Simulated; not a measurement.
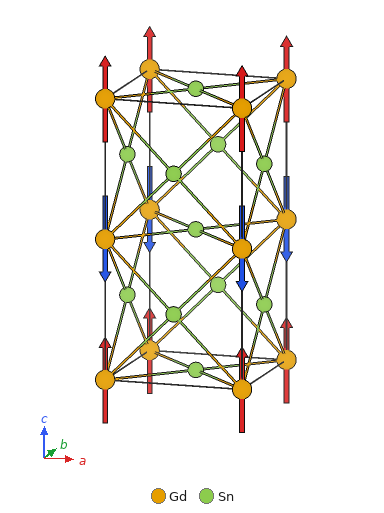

Ball-and-stick drawing of the structure, looking slightly off an axis. Thin lines show the simulation cell, with boundary atoms drawn in all their periodic places. Arrows are the site magnetic moments above 0.25 μB; longer means larger, and red and blue are up and down (without spin-orbit coupling the axis itself is arbitrary).

This is the state reached for GdSn$_{3}$. Level of theory and settings: DFT PBE, scalar-relativistic, plane waves, PAW, an energy cutoff of 420 eV, k-points on an 8×8×4 grid, Gaussian smearing of 0.05 eV, collinear spins.

Q: Describe the spin arrangement.

A: Antiferromagnetic (within this cell). Site moments: 1 Gd +6.9 μB and 1 Gd −6.9 μB. The net spin moment of the whole cell is 0.0 μB.

Provenance: a structure type known for this compound. The cell was then strained or its atoms displaced on purpose. It was relaxed at fixed volume with DFT PBE, scalar-relativistic, plane waves, PAW.

Cost: the PBE fixed-volume relaxation behind this (8 atoms in its input) took 83 s of wall time on 2 threads of Arm Neoverse V2, with a peak memory of 1.3 GiB. The host was shared with other jobs. The program was a development build.
